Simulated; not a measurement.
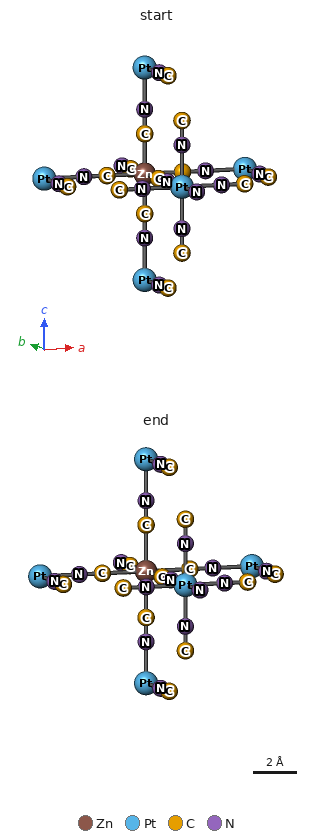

The structure of solid ZnPtC6N6 (a generated structure, set up in Fm-3m) (coarse preliminary run) before (top) and after (bottom) a relaxation, at one scale.

Style: ball-and-stick. Shown: the atoms within 5.8 Å of the atom that moves most (axes of the conventional cell (4 times the calculation's cell)), slightly off an axis. Lengths and directions refer to the drawn axes.

All numbers below come from DFT PBE, scalar-relativistic, plane waves, PAW.

Input
```yaml
crystal:
  lattice:
    - [0.0, 5.0945, 5.0945]
    - [5.0945, 0.0, 5.0945]
    - [5.0945, 5.0945, 0.0]
  atoms:
    - { symbol: Zn, position: [0.0, 0.0, 0.0] }
    - { symbol: Pt, position: [0.5, 0.5, 0.5] }
    - { symbol: C, position: [0.81185592, 0.18814408, 0.18814408] }
    - { symbol: C, position: [0.18814408, 0.81185592, 0.18814408] }
    - { symbol: C, position: [0.18814408, 0.18814408, 0.81185592] }
    - { symbol: C, position: [0.18814408, 0.81185592, 0.81185592] }
    - { symbol: C, position: [0.81185592, 0.18814408, 0.81185592] }
    - { symbol: C, position: [0.81185592, 0.81185592, 0.18814408] }
    - { symbol: "N", position: [0.6970262, 0.3029738, 0.3029738] }
    - { symbol: "N", position: [0.3029738, 0.6970262, 0.3029738] }
    - { symbol: "N", position: [0.3029738, 0.3029738, 0.6970262] }
    - { symbol: "N", position: [0.3029738, 0.6970262, 0.6970262] }
    - { symbol: "N", position: [0.6970262, 0.3029738, 0.6970262] }
    - { symbol: "N", position: [0.6970262, 0.6970262, 0.3029738] }
basis:
  ecutwfc: 420
kpoints:
  mp_grid: { grid: [4, 4, 4] }
hamiltonian:
  xc: pbe
scf:
  occupations: { method: gaussian, width: 0.1 }
  lower_state_search: "off"
output:
  forces: true
  stress: true
  eigenvalues: true
relax:
  adjacent_minimum: "off"
  f_tol: 0.04
  max_steps: 70
  cell: { stress_tol: 0.4 }
```

Launched with:
```bash
dft run input.yaml --threads 1 --pin off --max-ram 2560MiB --backend cpu --events-out ev --progress --plain --runs-dir out
```

Summarise the run.

The energy falls by 192 meV per atom in 5 accepted moves (7 points after the start). Largest force component: 3.6 eV/Å at the start, 0.019 eV/Å at the end. Pressure: 8.36 GPa at the start and 0.03 GPa at the end. The SCF was repeated twice at an unchanged geometry on a basis and grid sized afresh for the cell, which shifted the energy by 12.0 meV per atom at most. The largest moves relative to the cell, 0.20 Å, are those of C3, C4, C5, C6, C7 and C8. C7 goes along −b. Largest moves by element: C 0.20 Å, N 0.13 Å. Zn and Pt stay in place. Cell: a = b = c 10.189 → 10.747 Å (+5.5 %). Volume +17.4 %. Among the contacts that change: Zn1–C3 1.917 → 2.220 Å, Pt2–N10 2.007 → 1.987 Å. The space group stays Fm-3m (No. 225). Cost: 53 s on 1 thread of Intel(R) Xeon(R) Platinum 8488C (Sapphire Rapids), on a shared host, peak memory 0.76 GiB.
